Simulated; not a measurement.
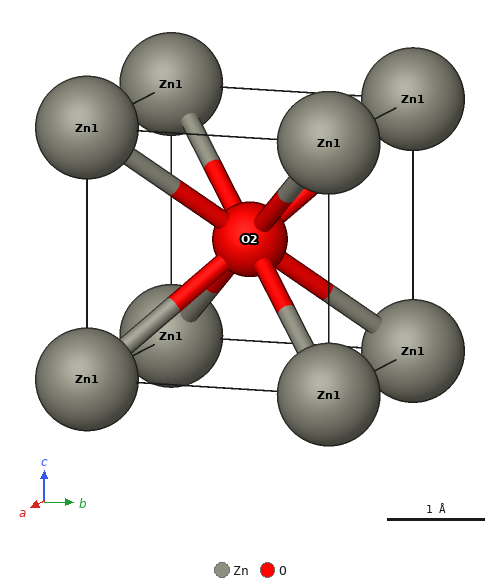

**Figure 1.** The input geometry of run 1 (ball-and-stick view of the cell of the calculation, seen slightly off an axis; atoms are numbered from 1 in the order of the input).

## What a change does: single-point calculation on ZnO

System: ZnO (2 atoms in the cell).
Method of run 1: DFT, PBE, plane waves, PAW, no spin polarisation.

The structure was built on a prototype by a generator. The geometry comes from this level: r2SCAN. Text and figures count atoms from 1; the logs count them from 0 in places.

### The input, run 1
```yaml
crystal:
  lattice:
    - [2.646170959, 0.0, 0.0]
    - [0.0, 2.646170959, 0.0]
    - [0.0, 0.0, 2.646170959]
  atoms:
    - { symbol: Zn, position: [0.0, 0.0, 0.0] }
    - { symbol: O, position: [0.5, 0.5, 0.5] }
kpoints:
  mp_grid: { grid: [8, 8, 1] }
hamiltonian:
  xc: pbe
scf:
  occupations: { method: fermi_dirac, width: 0.02 }
  n_extra_bands: 4
output:
  forces: true
  stress: true
  eigenvalues: true
```

Launched with:
```bash
dft run input.yaml --threads 4 --pin off --max-ram 3686MiB --backend cpu --events-out ev --progress --plain --runs-dir out
```

Hardware: 4 threads of Arm Neoverse N1, 16 GiB of memory available, shared host.

### Output, shortened to warnings, some set-up lines, iterations and results (run 1)
```
Warning: crystal.symmetry: narrowed to the stabiliser of the k-point mesh — unitary ops 48 → 16; excluded 32 operations that carry a point of the 8×8×1 mesh (shift [0, 0, 0]) off the mesh (the run samples exactly the mesh kpoints.mp_grid names, as under crystal.symmetry.detect: false, and its converged state has the mesh's symmetry, not the crystal's; ε∞, the Born charges and the force constants …
Basis set: ecut = 420 eV, 365 PW (Γ), exchange–correlation on 36×36×36 points (8 copies of the dense FFT grid, shifted against one another)
Symmetry: 16 space group operations
k-points: 15 of 64
Initial density: superposition of atomic densities (neutral atoms: chi_scale 0, normalization atom), corrected by the library's trained network
[...]
SCF iter   1: F=—  HF=-3884.739345 eV  |F-HF|=—  |Δ(HF+E_count)|=         —  Δρ=9.40e-2  dr2=3.58e-1  ethr=1.77e-3  ⟨swp⟩=5.1  Hψ=1049  notcnv=0
SCF iter   2: F=—  HF=-3884.667909 eV  |F-HF|=—  |Δ(HF+E_count)|=   7.14e-2  Δρ=4.15e-2  dr2=6.80e-2  ethr=1.77e-3  ⟨swp⟩=2.1  Hψ=363  notcnv=0
SCF iter   3: F=—  HF=-3884.661452 eV  |F-HF|=—  |Δ(HF+E_count)|=   6.46e-3  Δρ=5.58e-3  dr2=2.93e-3  ethr=3.78e-4  ⟨swp⟩=2.0  Hψ=390  notcnv=0
SCF iter   4: F=—  HF=-3884.659953 eV  |F-HF|=—  |Δ(HF+E_count)|=   1.50e-3  Δρ=1.27e-3  dr2=1.08e-4  ethr=1.63e-5  ⟨swp⟩=2.1  Hψ=389  notcnv=0
SCF iter   5: F=—  HF=-3884.660043 eV  |F-HF|=—  |Δ(HF+E_count)|=   8.95e-5  Δρ=2.43e-4  dr2=3.52e-6  ethr=5.99e-7  ⟨swp⟩=2.1  Hψ=456  notcnv=0
SCF iter   6: F=—  HF=-3884.659890 eV  |F-HF|=—  |Δ(HF+E_count)|=   1.53e-4  Δρ=3.32e-5  dr2=7.82e-8  ethr=5.56e-10  ⟨swp⟩=3.9  Hψ=988  notcnv=0
SCF iter   7: F=-3884.659890 eV  HF=-3884.659890 eV  |F-HF|=2.23e-10  |Δ(HF+E_count)|=   1.56e-7  Δρ=3.25e-6  dr2=8.00e-10  ethr=4.35e-10  ⟨swp⟩=2.4  Hψ=723  notcnv=0
SCF 1 converged in 7 iterations: F = -3884.659890 eV  dr2 = 8.00e-10
SCF converged after 7 iterations
Free energy (F): -3884.659890 eV
Harris-Foulkes:  -3884.659890 eV  (|F-HF|=2.23e-10)
Internal energy: -3884.658156 eV  (E = F + TS)
E sigma→0 (E₀):  -3884.659023 eV
Entropy (-TS):   -0.001734 eV (-0.867 meV/atom)
Fermi energy:    11.822780 eV
--- Per-component energies (eV) ---
  E_band       = 95.463517
  E_kinetic    = 308.472568
  E_local      = -1616.505314  (includes V_loc(G=0)·N_el)
  E_nonlocal   = 666.717302
  E_hartree    = 660.620456
  E_xc         = -210.355370
  E_vxc        = -145.452642  (∫ρ·V_xc dr)
  E_paw        = -1989.837257  (= ΣΔE_a)
  E_vpaw       = -439.010958  (= ΣTr[D̂ρ^β])
  E_aug_tail   = 0.002125  (compensation charges beyond the density's cutoff)
  E_ewald      = -1703.772665
  E_smearing   = -0.001734  (= −TS)
  E_closure    = 0.000000  (closes the sum)
  Σ components = -3884.659890   (vs F -3884.659890, Δ=0.00e0)
--- Forces (eV/Å), atoms counted from 1 ---
  atom   1  Zn    -0.00000000     0.00000000     0.00000000
  atom   2  O      0.00000000     0.00000000     0.00000000
  max |Σ_I F_I| component: 2.30e-29 eV/Å
--- Stress (GPa, compression-positive) ---
       27.551368       0.000000       0.000000
        0.000000      27.551368       0.000000
        0.000000       0.000000     -10.050422
  P = ⅓ Tr σ = 15.0174 GPa (150.174 kbar)
```

For run 2 the input was changed thus:
```diff
-  mp_grid: { grid: [8, 8, 1] }
+  mp_grid: { grid: [3, 3, 3] }
```

How does run 2 compare with run 1?

The free energy of run 2 is 270.3 meV per atom lower, which measures how much it depends on this numerical setting. The pressure goes from 15.02 to 11.55 GPa. The SCF takes 6 iterations against 7. The irreducible k-points go from 15 to 4.

### Output, shortened to warnings, some set-up lines, iterations and results (run 2)
```
Basis set: ecut = 420 eV, 365 PW (Γ), exchange–correlation on 36×36×36 points (8 copies of the dense FFT grid, shifted against one another)
Symmetry: 48 space group operations
k-points: 4 of 27
Initial density: superposition of atomic densities (neutral atoms: chi_scale 0, normalization atom), corrected by the library's trained network
[...]
SCF iter   1: F=—  HF=-3885.200223 eV  |F-HF|=—  |Δ(HF+E_count)|=         —  Δρ=4.26e-3  dr2=1.74e-3  ethr=1.77e-3  ⟨swp⟩=4.8  Hψ=266  notcnv=0
SCF iter   2: F=—  HF=-3885.200547 eV  |F-HF|=—  |Δ(HF+E_count)|=   3.24e-4  Δρ=1.55e-3  dr2=2.12e-4  ethr=9.68e-6  ⟨swp⟩=2.0  Hψ=114  notcnv=0
SCF iter   3: F=—  HF=-3885.200595 eV  |F-HF|=—  |Δ(HF+E_count)|=   4.76e-5  Δρ=3.38e-4  dr2=9.43e-6  ethr=1.18e-6  ⟨swp⟩=2.8  Hψ=82  notcnv=0
SCF iter   4: F=—  HF=-3885.200507 eV  |F-HF|=—  |Δ(HF+E_count)|=   8.75e-5  Δρ=8.53e-5  dr2=6.19e-7  ethr=5.24e-8  ⟨swp⟩=2.0  Hψ=83  notcnv=0
SCF iter   5: F=—  HF=-3885.200506 eV  |F-HF|=—  |Δ(HF+E_count)|=   5.91e-7  Δρ=3.21e-5  dr2=1.20e-7  ethr=3.44e-9  ⟨swp⟩=2.0  Hψ=85  notcnv=0
SCF iter   6: F=-3885.200506 eV  HF=-3885.200506 eV  |F-HF|=5.62e-9  |Δ(HF+E_count)|=   4.72e-8  Δρ=6.30e-6  dr2=4.65e-9  ethr=5.56e-10  ⟨swp⟩=4.5  Hψ=199  notcnv=0
SCF 1 converged in 6 iterations: F = -3885.200506 eV  dr2 = 4.65e-9
SCF converged after 6 iterations
Free energy (F): -3885.200506 eV
Harris-Foulkes:  -3885.200506 eV  (|F-HF|=5.62e-9)
Internal energy: -3885.195390 eV  (E = F + TS)
E sigma→0 (E₀):  -3885.197948 eV
Entropy (-TS):   -0.005117 eV (-2.558 meV/atom)
Fermi energy:    11.189104 eV
--- Per-component energies (eV) ---
  E_band       = 94.024064
  E_kinetic    = 306.916698
  E_local      = -1616.100213  (includes V_loc(G=0)·N_el)
  E_nonlocal   = 668.089418
  E_hartree    = 660.865424
  E_xc         = -210.367815
  E_vxc        = -145.549022  (∫ρ·V_xc dr)
  E_paw        = -1990.828260  (= ΣΔE_a)
  E_vpaw       = -441.068438  (= ΣTr[D̂ρ^β])
  E_aug_tail   = 0.002024  (compensation charges beyond the density's cutoff)
  E_ewald      = -1703.772665
  E_smearing   = -0.005117  (= −TS)
  E_closure    = -0.000000  (closes the sum)
  Σ components = -3885.200506   (vs F -3885.200506, Δ=0.00e0)
--- Forces (eV/Å), atoms counted from 1 ---
  atom   1  Zn    -0.00000000     0.00000000     0.00000000
  atom   2  O      0.00000000    -0.00000000    -0.00000000
  max |Σ_I F_I| component: 8.15e-30 eV/Å
--- Stress (GPa, compression-positive) ---
       11.547315      -0.000000       0.000000
       -0.000000      11.547315       0.000000
        0.000000       0.000000      11.547315
  P = ⅓ Tr σ = 11.5473 GPa (115.473 kbar)
```

### The two runs side by side

```csv
quantity,run 1,run 2
outcome,converged,converged
free energy per atom (eV),−1942.3299,−1942.6003
"energy per atom, smearing taken to zero (eV)",−1942.3295,−1942.5990
gap on the mesh (eV),0.00,0.00
pressure (GPa),15.02,11.55
largest force (eV/Å),0.000,0.000
SCF iterations,7,6
irreducible k-points,15,4
plane waves at Γ,365,365
```

For both runs: The k-point mesh may be coarse for a cell of this size, so the results may not be converged. For run 1: Warnings: the k-point mesh lowers the symmetry that the run can use.

Of two timed runs behind this (inputs of 2 atoms), the shorter needed 0.33 s of wall time and the longer 0.42 s, on 4 threads of Arm Neoverse N1. The machines were shared with other jobs. The program was a development build.
